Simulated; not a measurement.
## Two runs on InGaN$_{2}$

System: InGaN$_{2}$ (4 atoms in the cell).
Method of run 1: DFT, PBE, plane waves, PAW, no spin polarisation.

The structure was built on a prototype by a generator; it need not be a known phase. The geometry comes from this level: r2SCAN. Text and figures count atoms from 1; the logs count them from 0 in places.

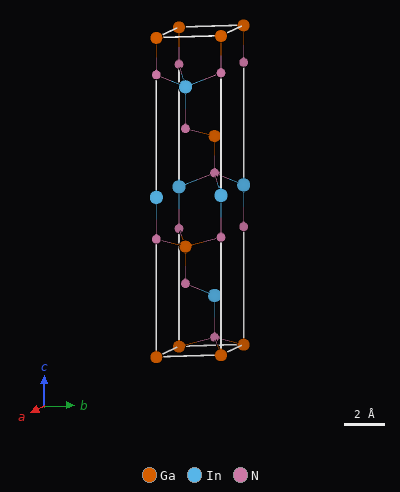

**Figure 1.** The input geometry (ball-and-stick view of the cell 3 times as large as that of the calculation, set on its symmetry axes, seen slightly off an axis).

**Input, run 1**
```yaml
crystal:
  lattice:
    - [1.6771431268, 0.9682990357, 5.5235297027]
    - [-1.6771431268, 0.9682990357, 5.5235297027]
    - [0.0, -1.9365980714, 5.5235297027]
  atoms:
    - { symbol: Ga, position: [0.9989676314, -0.0010323686, -0.0010323686] }
    - { symbol: In, position: [0.4994718088, 0.4994718088, 0.4994718088] }
    - { symbol: "N", position: [0.3684123773, 0.3684123773, 0.3684123773] }
    - { symbol: "N", position: [0.8831481825, 0.8831481825, 0.8831481825] }
kpoints:
  mp_grid: { grid: [6, 6, 6] }
hamiltonian:
  xc: pbe
scf:
  occupations: { method: fixed }
  n_extra_bands: 5
output:
  forces: true
  stress: true
  eigenvalues: true
accuracy: low
```

Launched with:
```bash
dft run input.yaml --threads 4 --pin off --max-ram 3686MiB --backend cpu --events-out ev --progress --plain --runs-dir out
```

Hardware: 4 threads of Arm Neoverse N1, 16 GiB of memory available, shared host.

**Output, shortened to warnings, some set-up lines, iterations and results (run 1)**
```
Basis set: ecut = 420 eV, 1075 PW (Γ), FFT grids on a1−a3, a2−a3, a3, exchange–correlation on 48×48×80 points (8 copies of the dense FFT grid, shifted against one another)
Symmetry: 6 space group operations
k-points: 32 of 216 (time reversal used)
Initial density: superposition of atomic densities (neutral atoms: chi_scale 0, normalization atom), corrected by the library's trained network
[...]
SCF iter   1: F=—  HF=-10149.185750 eV  |F-HF|=—  |Δ(HF+E_count)|=         —  Δρ=2.84e-3  dr2=5.49e-3  ethr=1.77e-3  ⟨swp⟩=4.8  Hψ=2594  notcnv=0  defer=86
SCF iter   2: F=—  HF=-10149.186236 eV  |F-HF|=—  |Δ(HF+E_count)|=   4.86e-4  Δρ=2.87e-3  dr2=5.43e-3  ethr=1.52e-5  ⟨swp⟩=2.4  Hψ=1305  notcnv=0  defer=96
SCF iter   3: F=—  HF=-10149.185110 eV  |F-HF|=—  |Δ(HF+E_count)|=   1.13e-3  Δρ=6.04e-4  dr2=9.66e-5  ethr=1.51e-5  ⟨swp⟩=2.0  Hψ=924  notcnv=0  defer=96
SCF iter   4: F=—  HF=-10149.185187 eV  |F-HF|=—  |Δ(HF+E_count)|=   7.73e-5  Δρ=2.52e-4  dr2=3.29e-5  ethr=2.68e-7  ⟨swp⟩=3.0  Hψ=1281  notcnv=0  defer=94
SCF iter   5: F=—  HF=-10149.185198 eV  |F-HF|=—  |Δ(HF+E_count)|=   1.07e-5  Δρ=6.15e-5  dr2=8.77e-7  ethr=9.14e-8  ⟨swp⟩=2.1  Hψ=944  notcnv=0  defer=96
SCF iter   6: F=-10149.185200 eV  HF=-10149.185200 eV  |F-HF|=4.73e-8  |Δ(HF+E_count)|=   2.18e-6  Δρ=1.68e-5  dr2=8.55e-8  ethr=2.78e-10  ⟨swp⟩=10.2  Hψ=4075  notcnv=0
SCF 1 converged in 6 iterations: F = -10149.185200 eV  dr2 = 8.55e-8
SCF converged after 6 iterations
Free energy (F): -10149.185200 eV
Harris-Foulkes:  -10149.185200 eV  (|F-HF|=4.73e-8)
Internal energy: -10149.185200 eV  (E = F + TS)
E sigma→0 (E₀):  -10149.185200 eV
Fermi energy:    9.723879 eV
--- Per-component energies (eV) ---
  E_band       = -8.110485
  E_kinetic    = 620.476733
  E_local      = -3250.311428  (includes V_loc(G=0)·N_el)
  E_nonlocal   = 889.601339
  E_hartree    = 1402.773364
  E_xc         = -402.982903
  E_vxc        = -308.476353  (∫ρ·V_xc dr)
  E_paw        = -6405.780819  (= ΣΔE_a)
  E_vpaw       = -764.939670  (= ΣTr[D̂ρ^β])
  E_aug_tail   = 0.000111  (compensation charges beyond the density's cutoff)
  E_ewald      = -3002.961598
  E_smearing   = -0.000000  (= −TS)
  E_closure    = 0.000000  (closes the sum)
  Σ components = -10149.185200   (vs F -10149.185200, Δ=0.00e0)
--- Forces (eV/Å), atoms counted from 1 ---
  atom   1  Ga     0.00000000    -0.00000000     0.11331184
  atom   2  In     0.00000000    -0.00000000    -0.07964769
  atom   3  N      0.00000000     0.00000000     0.00755266
  atom   4  N     -0.00000000     0.00000000    -0.04114388
  max |Σ_I F_I| component: 7.29e-5 eV/Å
--- Stress (GPa, compression-positive) ---
        4.767134       0.000000       0.000000
        0.000000       4.767134       0.000000
        0.000000       0.000000       4.887001
  P = ⅓ Tr σ = 4.8071 GPa (48.071 kbar)
```

For run 2 the input was changed thus:
```diff
+  pseudopotentials: { kind: nc }
-accuracy: low
```

Predict how the results change.

The total energies belong to different models, so their difference says nothing on which is more stable or more accurate. The pressure goes from 4.81 to 5.05 GPa. The SCF takes 9 iterations against 6. The plane waves at Γ go from 1075 to 5353. On the same kind of shared host run 2 took about 4.1 times as long. The two runs start from different initial densities, which also moves the count.

**Output, shortened to warnings, some set-up lines, iterations and results (run 2)**
```
Basis set: ecut = 1240 eV, 5353 PW (Γ), FFT grids on a1−a3, a2−a3, a3, exchange–correlation on 80×80×144 points (8 copies of the dense FFT grid, shifted against one another)
Symmetry: 6 space group operations
k-points: 32 of 216 (time reversal used)
Initial density: superposition of atomic densities (chi_scale 0.1, normalization cell, long waves kept (reshape's long-wave potential 0.05 eV rms))
[...]
SCF iter   1: F=—  HF=-4479.030053 eV  |F-HF|=—  |Δ(HF+E_count)|=         —  Δρ=8.16e-2  dr2=4.40e0  ethr=3.10e-3  ⟨swp⟩=5.8  Hψ=3060  notcnv=0  defer=92
SCF iter   2: F=—  HF=-4478.321845 eV  |F-HF|=—  |Δ(HF+E_count)|=   7.08e-1  Δρ=6.00e-2  dr2=1.59e0  ethr=3.10e-3  ⟨swp⟩=3.1  Hψ=1744  notcnv=0  defer=95
SCF iter   3: F=—  HF=-4477.959666 eV  |F-HF|=—  |Δ(HF+E_count)|=   3.62e-1  Δρ=1.70e-2  dr2=1.13e-1  ethr=3.10e-3  ⟨swp⟩=2.4  Hψ=1278  notcnv=0  defer=93
SCF iter   4: F=—  HF=-4477.967628 eV  |F-HF|=—  |Δ(HF+E_count)|=   7.96e-3  Δρ=1.12e-2  dr2=8.72e-2  ethr=3.14e-4  ⟨swp⟩=2.6  Hψ=1356  notcnv=0  defer=96
SCF iter   5: F=—  HF=-4477.951896 eV  |F-HF|=—  |Δ(HF+E_count)|=   1.57e-2  Δρ=2.21e-3  dr2=1.58e-3  ethr=2.42e-4  ⟨swp⟩=2.0  Hψ=1051  notcnv=0  defer=96
SCF iter   6: F=—  HF=-4477.951990 eV  |F-HF|=—  |Δ(HF+E_count)|=   9.48e-5  Δρ=7.80e-4  dr2=1.88e-4  ethr=4.40e-6  ⟨swp⟩=2.1  Hψ=1395  notcnv=0  defer=96
SCF iter   7: F=—  HF=-4477.952011 eV  |F-HF|=—  |Δ(HF+E_count)|=   2.05e-5  Δρ=2.81e-4  dr2=1.17e-5  ethr=5.22e-7  ⟨swp⟩=2.1  Hψ=1233  notcnv=0  defer=96
SCF iter   8: F=—  HF=-4477.952182 eV  |F-HF|=—  |Δ(HF+E_count)|=   1.71e-4  Δρ=6.77e-5  dr2=1.18e-6  ethr=3.26e-8  ⟨swp⟩=2.0  Hψ=1284  notcnv=0  defer=72
SCF iter   9: F=-4477.952182 eV  HF=-4477.952182 eV  |F-HF|=5.56e-9  |Δ(HF+E_count)|=   6.98e-7  Δρ=1.08e-5  dr2=4.17e-8  ethr=2.78e-10  ⟨swp⟩=14.2  Hψ=6908  notcnv=0
SCF 1 converged in 9 iterations: F = -4477.952182 eV  dr2 = 4.17e-8
SCF converged after 9 iterations
Free energy (F): -4477.952182 eV
Harris-Foulkes:  -4477.952182 eV  (|F-HF|=5.56e-9)
Internal energy: -4477.952182 eV  (E = F + TS)
E sigma→0 (E₀):  -4477.952182 eV
Fermi energy:    10.273416 eV
--- Per-component energies (eV) ---
  E_band       = 10.305480
  E_kinetic    = 3255.819604
  E_local      = -3205.073164  (includes V_loc(G=0)·N_el)
  E_nonlocal   = -1263.353005
  E_hartree    = 1047.919234
  E_xc         = -1310.303254
  E_vxc        = -872.925867  (∫ρ·V_xc dr)
  E_ewald      = -3002.961598
  E_smearing   = -0.000000  (= −TS)
  E_closure    = -0.000000  (closes the sum)
  Σ components = -4477.952182   (vs F -4477.952182, Δ=0.00e0)
--- Forces (eV/Å), atoms counted from 1 ---
  atom   1  Ga     0.00000000    -0.00000000     0.12662545
  atom   2  In     0.00000000    -0.00000000    -0.09533151
  atom   3  N      0.00000000     0.00000000    -0.00162432
  atom   4  N     -0.00000000     0.00000000    -0.02975436
  max |Σ_I F_I| component: 8.47e-5 eV/Å
--- Stress (GPa, compression-positive) ---
        5.016750       0.000000      -0.000000
        0.000000       5.016750       0.000000
       -0.000000       0.000000       5.119545
  P = ⅓ Tr σ = 5.0510 GPa (50.510 kbar)
```

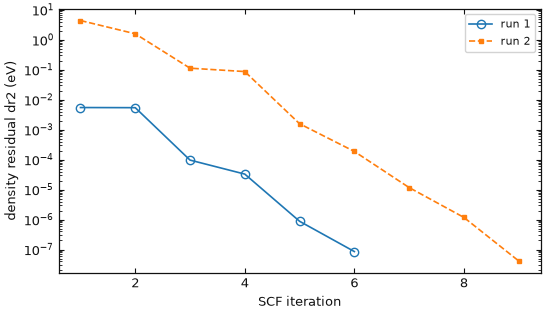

**Figure 2.** Convergence of the two runs: density residual dr2 against the SCF iteration. Run 1 takes 6 iterations in all, and run 2 takes 9.

**The two runs side by side**

```csv
quantity,run 1,run 2
outcome,converged,converged
free energy per atom (eV),−2537.2963,−1119.4880
gap on the mesh (eV),0.22,0.24
pressure (GPa),4.81,5.05
largest force (eV/Å),0.113,0.127
SCF iterations,6,9
irreducible k-points,32,32
plane waves at Γ,1075,5353
wall time (shared host),2.1 s,8.7 s
```

For run 1: The input asks for low accuracy. For run 2: The cell is under a pressure of 5.1 GPa at this level, so it is not at its volume of zero pressure.
